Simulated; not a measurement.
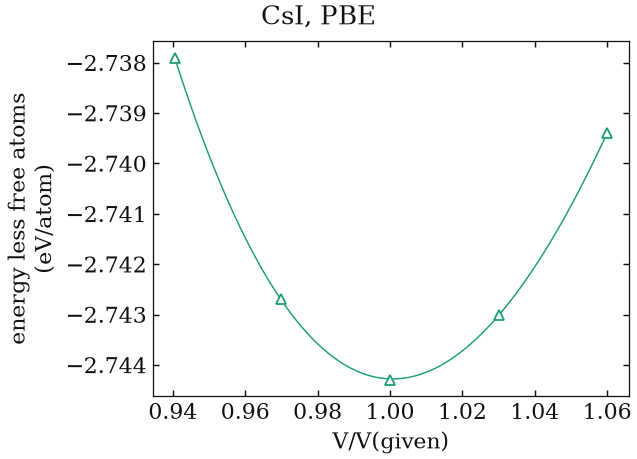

The picture above shows the energy less free atoms against V/V(given) for CsI, space group Fm-3m (No. 225) (cell built by us, not taken from a database).

The given structure:
```
CELL_PARAMETERS angstrom
0.00000 3.92710 3.92710
3.92710 0.00000 3.92710
3.92710 3.92710 0.00000
ATOMIC_POSITIONS crystal
Cs 0.00000 0.00000 0.00000
I 0.50000 0.50000 0.50000
```

Method: periodic Kohn-Sham DFT of a crystal at fixed atoms, scaled to the stated factor times the given cell; pressure positive in compression, energy less spherical unpolarised free atoms. Level: PBE.

- method: all-electron LAPW
- relativity: scalar
- k mesh: 9×9×9
- occupations: Fermi–Dirac
- smearing width: 0.05 eV
- basis error target: 0.25 (meV/atom)
- nucleus: Gaussian

V(given) is 60.56 Å³/atom.

From this curve and the settings, what does the calculation give for the pressure at the same points?

The pressure falls from 0.599 GPa at V/V(given) 0.941 to −0.410 GPa at 1.060, and changes sign near 1.001.

| V/V(given) | pressure (GPa) |
| --- | --- |
| 0.941 | 0.599 |
| 0.970 | 0.278 |
| 1.000 | 0.005 |
| 1.030 | −0.221 |
| 1.060 | −0.410 |

Keep in mind: no spin-orbit coupling on heavy atoms.

Cost: 5 timed runs behind this (inputs of 2 atoms) took 9.7 to 19 s of wall time each (median 9.9 s), on one thread of Arm Neoverse V2. Launch command: `dft run input.yaml --threads 1 --pin off --max-ram 2048MiB --backend cpu --events-out ev --progress --plain --runs-dir out`. The hosts were shared, and the program was a development build.
